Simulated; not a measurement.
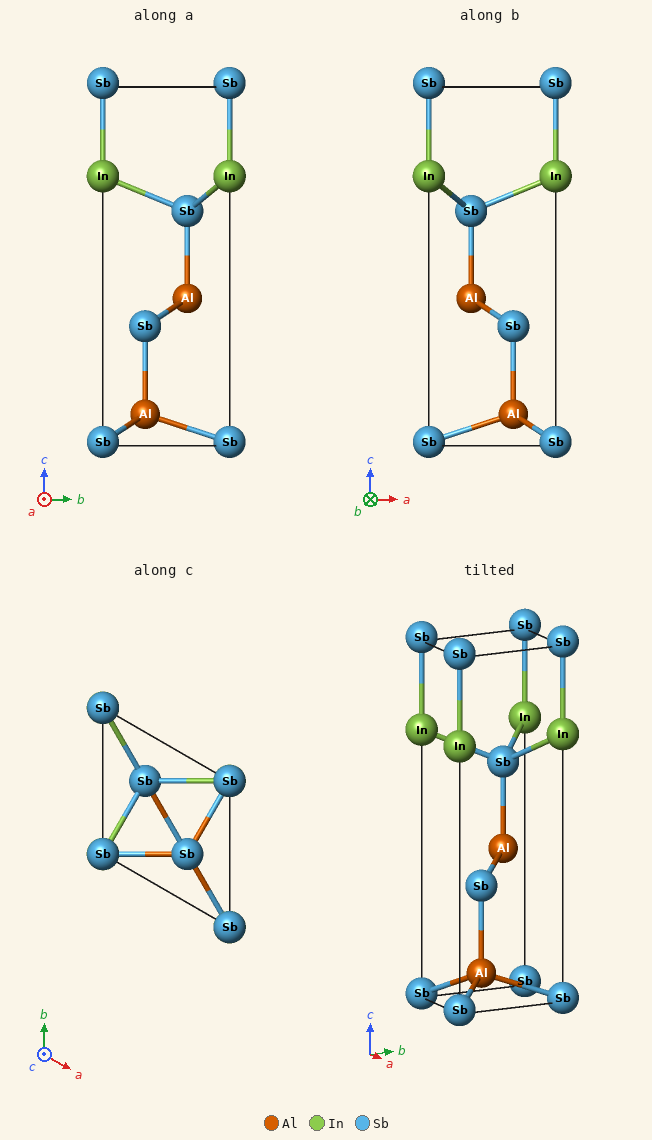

Ball-and-stick representation of a periodic structure, projected along the a axis, along the b axis, along the c axis and slightly off an axis. The lines enclose the conventional unit cell; boundary atoms appear with their images.

Lattice parameters: a = 4.4933 Å, b = 4.4933 Å, c = 11.0272 Å, α = 90.000°, β = 90.000°, γ = 120.000°.

### Record the structure as a CIF in P1 with every atom of the cell, with free fractional coordinates to two decimals.

```cif
data_structure
_symmetry_space_group_name_H-M 'P 1'
_symmetry_Int_Tables_number 1
_cell_length_a 4.4933
_cell_length_b 4.4933
_cell_length_c 11.0272
_cell_angle_alpha 90.000
_cell_angle_beta 90.000
_cell_angle_gamma 120.000
_cell_volume 192.81
loop_
_atom_site_label
_atom_site_type_symbol
_atom_site_fract_x
_atom_site_fract_y
_atom_site_fract_z
_atom_site_occupancy
Al1 Al 0.3333 0.6667 0.41 1
Al2 Al 0.6667 0.3333 0.09 1
In1 In 0.00 0.00 0.75 1
Sb1 Sb 0.00 0.00 0.01 1
Sb2 Sb 0.3333 0.6667 0.65 1
Sb3 Sb 0.6667 0.3333 0.3333 1
```

The cell started as a structure type filled with these elements by a generator (whether the compound takes this form wasn't checked). Earlier steps of the study, as a rule a relaxation of our own, may have changed the cell and positions, so they can lie some per cent off the listed ones. The program was used for an electronic-structure calculation on it.

Run time: the PBE single point behind this (6 atoms in its input) took 96 s of wall time on 4 threads of Arm Neoverse V2, with a peak memory of 1.4 GiB. The command was `dft run input.yaml --threads 4 --pin off --max-ram 8192MiB --backend cpu --events-out ev --progress --plain --runs-dir out`. The host was shared, and the program was a development build.
